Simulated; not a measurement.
Run report: PdB9N9, nudged elastic band (part 1 of 3)

PdB9N9 (slab, 19 atoms in the cell), computed with DFT PBE, scalar-relativistic, plane waves, PAW, no spin polarisation.

It belongs to a series of runs on one base structure; here: band between the two ends.

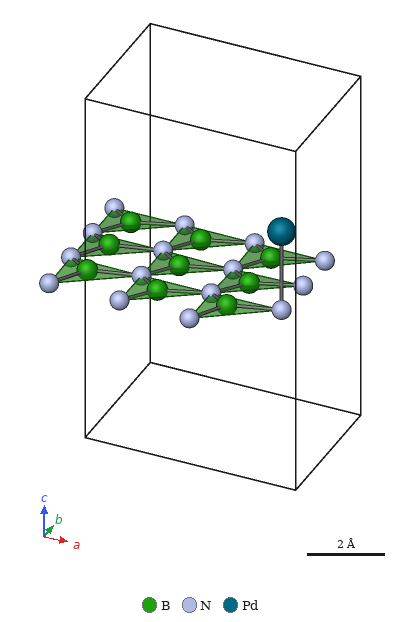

**Figure 1.** The input geometry (polyhedral view of the cell of the calculation, with the vacuum cut short, seen slightly off an axis; polyhedra are completed across the faces of the cell).

The input:
```yaml
crystal:
  lattice:
    - [7.53, 0.0, 0.0]
    - [-3.765, 6.521171, 0.0]
    - [0.0, 0.0, 11.0]
  atoms:
    - { symbol: B, position: [0.00846292, 0.00786126, 0.09679735] }
    - { symbol: "N", position: [0.23039722, 0.12061655, 0.09056909] }
    - { symbol: B, position: [0.00844871, 0.3449251, 0.09697072] }
    - { symbol: "N", position: [0.23039967, 0.4541525, 0.09070143] }
    - { symbol: B, position: [0.00715828, 0.67576763, 0.09055045] }
    - { symbol: "N", position: [0.22942135, 0.78690341, 0.09138475] }
    - { symbol: B, position: [0.3405556, 0.00916918, 0.09049631] }
    - { symbol: "N", position: [0.56216077, 0.12061401, 0.09054286] }
    - { symbol: B, position: [0.34090034, 0.34264432, 0.08926203] }
    - { symbol: "N", position: [0.56276457, 0.45357905, 0.08721799] }
    - { symbol: B, position: [0.34055583, 0.67576289, 0.09059253] }
    - { symbol: "N", position: [0.56216839, 0.78593562, 0.09066093] }
    - { symbol: B, position: [0.67135372, 0.00786178, 0.09677764] }
    - { symbol: "N", position: [0.89607193, 0.12016641, 0.09270327] }
    - { symbol: B, position: [0.67368791, 0.34264954, 0.08920859] }
    - { symbol: "N", position: [0.89570658, 0.45416184, 0.09065791] }
    - { symbol: B, position: [0.67369192, 0.67543141, 0.08923459] }
    - { symbol: "N", position: [0.89571954, 0.78593373, 0.0906415] }
    - { symbol: Pd, position: [-0.10386435, 0.12004838, 0.28593936] }
basis:
  ecutwfc: 420.0
kpoints:
  mp_grid: { grid: [2, 2, 1] }
hamiltonian:
  xc: pbe
scf:
  occupations: { method: gaussian, width: 0.05 }
  lower_state_search: "off"
neb:
  images: 5
  f_tol: 0.03
  initial_path: linear
  max_iterations: 63
  optimiser: fire
  final_atoms:
    - { symbol: B, position: [-0.00208448, 0.00148479, 0.08858622] }
    - { symbol: "N", position: [0.22001916, 0.11200735, 0.08970094] }
    - { symbol: B, position: [-0.00430597, 0.3339642, 0.09628283] }
    - { symbol: "N", position: [0.2204364, 0.44623027, 0.09172576] }
    - { symbol: B, position: [-0.0020272, 0.66869388, 0.0883831] }
    - { symbol: "N", position: [0.22000166, 0.78027311, 0.0898549] }
    - { symbol: B, position: [0.33140597, 0.00181128, 0.08976017] }
    - { symbol: "N", position: [0.55368889, 0.11297777, 0.09075111] }
    - { symbol: B, position: [0.33274441, 0.33392226, 0.09560469] }
    - { symbol: "N", position: [0.55465931, 0.44664751, 0.08970094] }
    - { symbol: B, position: [0.33270247, 0.67097265, 0.09628283] }
    - { symbol: "N", position: [0.55470138, 0.78026288, 0.09024104] }
    - { symbol: B, position: [0.66485934, 0.00180731, 0.09019193] }
    - { symbol: "N", position: [0.88640378, 0.11196527, 0.09024104] }
    - { symbol: B, position: [0.66485537, 0.33526069, 0.08976017] }
    - { symbol: "N", position: [0.88639356, 0.44666501, 0.0898549] }
    - { symbol: B, position: [0.66518187, 0.66875115, 0.08858622] }
    - { symbol: "N", position: [0.88702551, 0.77964115, 0.08647923] }
    - { symbol: Pd, position: [0.21852356, 0.44814311, 0.2852847] }
  order_check: true
```

Machine: 1 thread of Intel Xeon (Granite Rapids), 16 GiB of memory available, shared host.

Launch command:
```bash
dft run input.yaml --threads 1 --pin off --max-ram 3072MiB --backend cpu --events-out ev --progress --plain --runs-dir out
```

Output:
```
Warning: neb: disabling space-group detection — the band's intermediate images generally break the endpoint symmetry, so no spatial operation reduces the k-mesh or symmetrises the density, except that a semilocal band can use its path's symmetry ahead of convergence; time reversal is kept, so that k and −k are solved as one point where they differ and the mesh holds both, and exact exchange and, on two spinor components, a DFT+U term hold to it where the run has them: on two components no moment then forms, and a state that bears one, which a typed moment (crystal.atoms[].spin; refused beside efield: under a hybrid functional) reaches, can lie lower, under hf by electronvolts; crystal.symmetry.detect: false (a key that needs symmetry detection or time reversal refuses this as the deck is read) with time_reversal: false beside it drops time reversal too
Engine: dft, x86_64-unknown-linux-gnu
Pseudopotentials: kind: paw
Pseudopotential: B, paw, valence charge 3, recommended cutoff 420 eV (normal), B.paw
Pseudopotential: N, paw, valence charge 5, recommended cutoff 420 eV (normal), N.paw
Pseudopotential: Pd, paw, valence charge 18, recommended cutoff 420 eV (normal), Pd.paw
Functional definition: PBE
  parameter kappa = 0.804
  parameter beta = 0.06672455060314922
  exchange = pbe_x(kappa = kappa, mu = beta*pi^2/3)
  correlation = pbe_c(beta = beta)
NEB image 0
Crystal: 19 atoms, lattice volume = 540.149 Å³
Basis set: ecut = 420 eV, 10609 PW (Γ), exchange–correlation on 108×108×150 points (8 copies of the dense FFT grid, shifted against one another)
Bands: 64, of which v1, the nominal top of the filled ones, is band 45 counted from 1 (44 counted from 0)
Symmetry: 1 space group operations
k-points: 4
Non-local potential: B, projectors of the file, l = 0: 2, l = 1: 2, l = 2: 1
Non-local potential: N, projectors of the file, l = 0: 2, l = 1: 2, l = 2: 1
Non-local potential: Pd, projectors of the file, l = 0: 2, l = 1: 2, l = 2: 2, l = 3: 1
PAW form: soft (Blöchl's): semilocal exchange-correlation on the pseudo side does not see the compensation charge
PAW one-centre angular grid: B, 110 points (default); XC on 64 Gauss nodes
PAW one-centre angular grid: N, 110 points (default); XC on 64 Gauss nodes
PAW one-centre angular grid: Pd, 590 points (default); XC on 64 Gauss nodes
Initial density: superposition of atomic densities (neutral atoms: chi_scale 0, normalization atom), corrected by the library's trained network
Initial wavefunctions: pseudopotential atomic-orbital guess
Functional: x = pbe(κ = 0.804, μ = 0.2195149727645171), c = pbe(β = 0.06672455060314922)
SCF iter   1: F=—  HF=-11851.891908 eV  |F-HF|=—  |Δ(HF+E_count)|=         —  Δρ=5.48e-3  dr2=1.80e-1  ethr=1.77e-3  ⟨swp⟩=9.5  Hψ=1443  notcnv=0  defer=37
preconditioner: auto → Resta (q_TF=auto, 2.024 Å⁻¹)  ε∞=2.3  [insulator: Δε(μ)=1.780 eV  Ē_g=12.910 eV  σ=0.050 eV  W_gap=1.00  n_scr=96 (ndim 8)  ℏωp=14.5 eV  f_vac=0.620  D(μ)=0.00/eV (n_scr^D=0)  ε∞_Penn≈2.3  vacuum switching on, ρ_ref=1.2e-2 e/Å³]
SCF iter   2: F=—  HF=-11851.897127 eV  |F-HF|=—  |Δ(HF+E_count)|=   5.22e-3  Δρ=4.35e-3  dr2=1.09e-1  ethr=2.00e-4  ⟨swp⟩=3.0  Hψ=513  notcnv=0  defer=48
SCF iter   3: F=—  HF=-11851.881731 eV  |F-HF|=—  |Δ(HF+E_count)|=   1.54e-2  Δρ=1.48e-3  dr2=9.91e-3  ethr=1.21e-4  ⟨swp⟩=2.0  Hψ=404  notcnv=0  defer=48
SCF iter   4: F=—  HF=-11851.883300 eV  |F-HF|=—  |Δ(HF+E_count)|=   1.57e-3  Δρ=5.78e-4  dr2=1.92e-3  ethr=1.10e-5  ⟨swp⟩=2.0  Hψ=406  notcnv=0  defer=51
SCF iter   5: F=—  HF=-11851.883385 eV  |F-HF|=—  |Δ(HF+E_count)|=   8.53e-5  Δρ=1.38e-4  dr2=6.33e-5  ethr=2.14e-6  ⟨swp⟩=2.2  Hψ=394  notcnv=0  defer=51
SCF iter   6: F=—  HF=-11851.883116 eV  |F-HF|=—  |Δ(HF+E_count)|=   2.69e-4  Δρ=5.19e-5  dr2=1.14e-5  ethr=7.03e-8  ⟨swp⟩=2.0  Hψ=334  notcnv=0  defer=51
SCF iter   7: F=—  HF=-11851.883122 eV  |F-HF|=—  |Δ(HF+E_count)|=   5.53e-6  Δρ=1.10e-5  dr2=4.81e-7  ethr=1.26e-8  ⟨swp⟩=2.0  Hψ=290  notcnv=0  defer=51
SCF iter   8: F=-11851.883123 eV  HF=-11851.883123 eV  |F-HF|=5.53e-8  |Δ(HF+E_count)|=   9.89e-7  Δρ=4.88e-6  dr2=9.05e-8  ethr=1.11e-10  ⟨swp⟩=5.0  Hψ=907  notcnv=0
SCF 1 converged in 8 iterations: F = -11851.883123 eV  dr2 = 9.05e-8
  greatest PAW one-centre occupation: 1.000 electrons in one spin orbital (limit 2), on the Pd atom at site 18 (counted from 0), in its partial waves of l = 0
NSCF: frozen V_eff on 4 k-points
NEB image 6
SCF iter   1: F=—  HF=-11851.892033 eV  |F-HF|=—  |Δ(HF+E_count)|=         —  Δρ=5.45e-3  dr2=1.78e-1  ethr=1.77e-3  ⟨swp⟩=9.8  Hψ=1459  notcnv=0  defer=37
preconditioner: auto → Resta (q_TF=auto, 2.024 Å⁻¹)  ε∞=2.3  [insulator: Δε(μ)=1.776 eV  Ē_g=12.907 eV  σ=0.050 eV  W_gap=1.00  n_scr=96 (ndim 8)  ℏωp=14.5 eV  f_vac=0.620  D(μ)=0.00/eV (n_scr^D=0)  ε∞_Penn≈2.3  vacuum switching on, ρ_ref=1.2e-2 e/Å³]
SCF iter   2: F=—  HF=-11851.896493 eV  |F-HF|=—  |Δ(HF+E_count)|=   4.46e-3  Δρ=4.30e-3  dr2=1.06e-1  ethr=1.98e-4  ⟨swp⟩=3.0  Hψ=510  notcnv=0  defer=48
SCF iter   3: F=—  HF=-11851.881590 eV  |F-HF|=—  |Δ(HF+E_count)|=   1.49e-2  Δρ=1.48e-3  dr2=9.80e-3  ethr=1.18e-4  ⟨swp⟩=2.0  Hψ=404  notcnv=0  defer=48
SCF iter   4: F=—  HF=-11851.883126 eV  |F-HF|=—  |Δ(HF+E_count)|=   1.54e-3  Δρ=5.62e-4  dr2=1.80e-3  ethr=1.09e-5  ⟨swp⟩=2.0  Hψ=406  notcnv=0  defer=51
SCF iter   5: F=—  HF=-11851.883246 eV  |F-HF|=—  |Δ(HF+E_count)|=   1.20e-4  Δρ=1.34e-4  dr2=6.14e-5  ethr=2.00e-6  ⟨swp⟩=2.2  Hψ=394  notcnv=0  defer=51
SCF iter   6: F=—  HF=-11851.882977 eV  |F-HF|=—  |Δ(HF+E_count)|=   2.69e-4  Δρ=4.96e-5  dr2=1.06e-5  ethr=6.83e-8  ⟨swp⟩=2.0  Hψ=341  notcnv=0  defer=51
SCF iter   7: F=—  HF=-11851.882982 eV  |F-HF|=—  |Δ(HF+E_count)|=   5.10e-6  Δρ=1.06e-5  dr2=4.48e-7  ethr=1.18e-8  ⟨swp⟩=2.0  Hψ=290  notcnv=0  defer=51
SCF iter   8: F=-11851.882983 eV  HF=-11851.882983 eV  |F-HF|=5.47e-8  |Δ(HF+E_count)|=   1.01e-6  Δρ=4.67e-6  dr2=8.33e-8  ethr=1.11e-10  ⟨swp⟩=5.0  Hψ=910  notcnv=0
SCF 2 converged in 8 iterations: F = -11851.882983 eV  dr2 = 8.33e-8
NSCF: frozen V_eff on 4 k-points
NEB end point (image 0): max|allowed force component| = 1.585e-2 eV/Å (the criterion of neb.relax_end_points is 1.000e-2)
NEB end point (image 6): max|allowed force component| = 2.500e-2 eV/Å (the criterion of neb.relax_end_points is 1.000e-2)
NEB image 1
SCF iter   1: F=—  HF=-11851.857475 eV  |F-HF|=—  |Δ(HF+E_count)|=         —  Δρ=5.70e-3  dr2=1.87e-1  ethr=1.77e-3  ⟨swp⟩=10.0  Hψ=1530  notcnv=0  defer=35
preconditioner: auto → Resta (q_TF=auto, 2.024 Å⁻¹)  ε∞=2.3  [insulator: Δε(μ)=1.714 eV  Ē_g=12.893 eV  σ=0.050 eV  W_gap=1.00  n_scr=96 (ndim 8)  ℏωp=14.5 eV  f_vac=0.620  D(μ)=0.00/eV (n_scr^D=0)  ε∞_Penn≈2.3  vacuum switching on, ρ_ref=1.2e-2 e/Å³]
SCF iter   2: F=—  HF=-11851.856424 eV  |F-HF|=—  |Δ(HF+E_count)|=   1.05e-3  Δρ=4.39e-3  dr2=1.09e-1  ethr=2.08e-4  ⟨swp⟩=3.0  Hψ=510  notcnv=0  defer=51
SCF iter   3: F=—  HF=-11851.840663 eV  |F-HF|=—  |Δ(HF+E_count)|=   1.58e-2  Δρ=1.51e-3  dr2=9.47e-3  ethr=1.21e-4  ⟨swp⟩=2.0  Hψ=401  notcnv=0  defer=51
SCF iter   4: F=—  HF=-11851.842237 eV  |F-HF|=—  |Δ(HF+E_count)|=   1.57e-3  Δρ=5.19e-4  dr2=1.48e-3  ethr=1.05e-5  ⟨swp⟩=2.0  Hψ=402  notcnv=0  defer=51
[...]
NEB image 2
preconditioner: auto → Resta (q_TF=auto, 2.024 Å⁻¹)  ε∞=2.3  [insulator: Δε(μ)=1.589 eV  Ē_g=12.867 eV  σ=0.050 eV  W_gap=1.00  n_scr=96 (ndim 8)  ℏωp=14.5 eV  f_vac=0.620  D(μ)=0.00/eV (n_scr^D=0)  ε∞_Penn≈2.3  vacuum switching on, ρ_ref=1.2e-2 e/Å³]
NEB image 3
preconditioner: auto → Resta (q_TF=auto, 2.024 Å⁻¹)  ε∞=2.3  [insulator: Δε(μ)=1.518 eV  Ē_g=12.861 eV  σ=0.050 eV  W_gap=1.00  n_scr=96 (ndim 8)  ℏωp=14.5 eV  f_vac=0.619  D(μ)=0.00/eV (n_scr^D=0)  ε∞_Penn≈2.3  vacuum switching on, ρ_ref=1.2e-2 e/Å³]
NEB image 4
preconditioner: auto → Resta (q_TF=auto, 2.024 Å⁻¹)  ε∞=2.3  [insulator: Δε(μ)=1.587 eV  Ē_g=12.869 eV  σ=0.050 eV  W_gap=1.00  n_scr=96 (ndim 8)  ℏωp=14.5 eV  f_vac=0.620  D(μ)=0.00/eV (n_scr^D=0)  ε∞_Penn≈2.3  vacuum switching on, ρ_ref=1.2e-2 e/Å³]
NEB image 5
preconditioner: auto → Resta (q_TF=auto, 2.024 Å⁻¹)  ε∞=2.3  [insulator: Δε(μ)=1.711 eV  Ē_g=12.886 eV  σ=0.050 eV  W_gap=1.00  n_scr=96 (ndim 8)  ℏωp=14.5 eV  f_vac=0.620  D(μ)=0.00/eV (n_scr^D=0)  ε∞_Penn≈2.3  vacuum switching on, ρ_ref=1.2e-2 e/Å³]
NEB iter   1: max|band force component| = 4.909e-1 eV/Å  barrier→ = 0.2199 eV  barrier← = 0.2197 eV  CI = image 3  Δτ_max = 0.0074 Å  (56 SCF iters)
NEB image 1
Initial density: handed on by an earlier stage of this run
Initial wavefunctions: those handed on with the density
preconditioner: auto → Resta (q_TF=auto, 2.024 Å⁻¹)  ε∞=2.3  [insulator: Δε(μ)=1.543 eV  Ē_g=12.820 eV  σ=0.050 eV  W_gap=1.00  n_scr=96 (ndim 8)  ℏωp=14.5 eV  f_vac=0.621  D(μ)=0.00/eV (n_scr^D=0)  ε∞_Penn≈2.3  vacuum switching on, ρ_ref=1.2e-2 e/Å³]
NEB image 2
preconditioner: auto → Resta (q_TF=auto, 2.024 Å⁻¹)  ε∞=2.3  [insulator: Δε(μ)=1.388 eV  Ē_g=12.809 eV  σ=0.050 eV  W_gap=1.00  n_scr=96 (ndim 8)  ℏωp=14.5 eV  f_vac=0.621  D(μ)=0.00/eV (n_scr^D=0)  ε∞_Penn≈2.3  vacuum switching on, ρ_ref=1.2e-2 e/Å³]
NEB image 3
preconditioner: auto → Resta (q_TF=auto, 2.024 Å⁻¹)  ε∞=2.3  [insulator: Δε(μ)=1.304 eV  Ē_g=12.804 eV  σ=0.050 eV  W_gap=1.00  n_scr=96 (ndim 8)  ℏωp=14.5 eV  f_vac=0.621  D(μ)=0.00/eV (n_scr^D=0)  ε∞_Penn≈2.3  vacuum switching on, ρ_ref=1.2e-2 e/Å³]
NEB image 4
preconditioner: auto → Resta (q_TF=auto, 2.024 Å⁻¹)  ε∞=2.3  [insulator: Δε(μ)=1.386 eV  Ē_g=12.808 eV  σ=0.050 eV  W_gap=1.00  n_scr=96 (ndim 8)  ℏωp=14.5 eV  f_vac=0.621  D(μ)=0.00/eV (n_scr^D=0)  ε∞_Penn≈2.3  vacuum switching on, ρ_ref=1.2e-2 e/Å³]
NEB image 5
preconditioner: auto → Resta (q_TF=auto, 2.024 Å⁻¹)  ε∞=2.3  [insulator: Δε(μ)=1.540 eV  Ē_g=12.819 eV  σ=0.050 eV  W_gap=1.00  n_scr=96 (ndim 8)  ℏωp=14.5 eV  f_vac=0.621  D(μ)=0.00/eV (n_scr^D=0)  ε∞_Penn≈2.3  vacuum switching on, ρ_ref=1.2e-2 e/Å³]
NEB iter   2: max|band force component| = 2.415e-1 eV/Å  barrier→ = 0.2084 eV  barrier← = 0.2082 eV  CI = image 3  Δτ_max = 0.0085 Å  (33 SCF iters)
[... from here on the SCF iterations and repeated set-up lines of each step are left out, up to the last step ...]
NEB image 1
NEB image 2
NEB image 3
NEB image 4
NEB image 5
NEB iter   3: max|band force component| = 3.762e-1 eV/Å  barrier→ = 0.2057 eV  barrier← = 0.2056 eV  CI = image 3  Δτ_max = 0.0014 Å  (33 SCF iters)
NEB image 1
NEB image 2
NEB image 3
NEB image 4
NEB image 5
NEB iter   4: max|band force component| = 2.785e-1 eV/Å  barrier→ = 0.2035 eV  barrier← = 0.2034 eV  CI = image 3  Δτ_max = 0.0024 Å  (25 SCF iters)
NEB image 1
NEB image 2
NEB image 3
NEB image 4
NEB image 5
NEB iter   5: max|band force component| = 1.423e-1 eV/Å  barrier→ = 0.2013 eV  barrier← = 0.2012 eV  CI = image 3  Δτ_max = 0.0029 Å  (28 SCF iters)
NEB image 1
NEB image 2
NEB image 3
NEB image 4
NEB image 5
NEB iter   6: max|band force component| = 1.220e-1 eV/Å  barrier→ = 0.2008 eV  barrier← = 0.2006 eV  CI = image 3  Δτ_max = 0.0001 Å  (30 SCF iters)
NEB image 1
NEB image 2
NEB image 3
NEB image 4
NEB image 5
NEB iter   7: max|band force component| = 1.218e-1 eV/Å  barrier→ = 0.2007 eV  barrier← = 0.2005 eV  CI = image 3  Δτ_max = 0.0002 Å  (13 SCF iters)
NEB image 1
NEB image 2
NEB image 3
NEB image 4
NEB image 5
NEB iter   8: max|band force component| = 1.213e-1 eV/Å  barrier→ = 0.2005 eV  barrier← = 0.2003 eV  CI = image 3  Δτ_max = 0.0004 Å  (20 SCF iters)
NEB image 1
NEB image 2
NEB image 3
NEB image 4
NEB image 5
NEB iter   9: max|band force component| = 1.205e-1 eV/Å  barrier→ = 0.2002 eV  barrier← = 0.2001 eV  CI = image 3  Δτ_max = 0.0005 Å  (19 SCF iters)
NEB image 1
NEB image 2
NEB image 3
NEB image 4
NEB image 5
NEB iter  10: max|band force component| = 1.194e-1 eV/Å  barrier→ = 0.2000 eV  barrier← = 0.1998 eV  CI = image 3  Δτ_max = 0.0006 Å  (23 SCF iters)
NEB image 1
NEB image 2
NEB image 3
NEB image 4
NEB image 5
NEB iter  11: max|band force component| = 1.180e-1 eV/Å  barrier→ = 0.1998 eV  barrier← = 0.1996 eV  CI = image 3  Δτ_max = 0.0007 Å  (23 SCF iters)
NEB image 1
NEB image 2
NEB image 3
NEB image 4
NEB image 5
NEB iter  12: max|band force component| = 1.162e-1 eV/Å  barrier→ = 0.1996 eV  barrier← = 0.1994 eV  CI = image 3  Δτ_max = 0.0009 Å  (22 SCF iters)
NEB image 1
NEB image 2
NEB image 3
NEB image 4
NEB image 5
NEB iter  13: max|band force component| = 1.137e-1 eV/Å  barrier→ = 0.1994 eV  barrier← = 0.1992 eV  CI = image 3  Δτ_max = 0.0011 Å  (21 SCF iters)
NEB image 1
NEB image 2
NEB image 3
NEB image 4
NEB image 5
NEB iter  14: max|band force component| = 1.105e-1 eV/Å  barrier→ = 0.1991 eV  barrier← = 0.1990 eV  CI = image 3  Δτ_max = 0.0014 Å  (21 SCF iters)
NEB image 1
NEB image 2
NEB image 3
```

Timing: the PBE path search behind this (19 atoms in its input) took 9.9 min on one thread of Intel Xeon 6975P-C (Granite Rapids). The machine was shared, so the time is rough. The program was a development build.
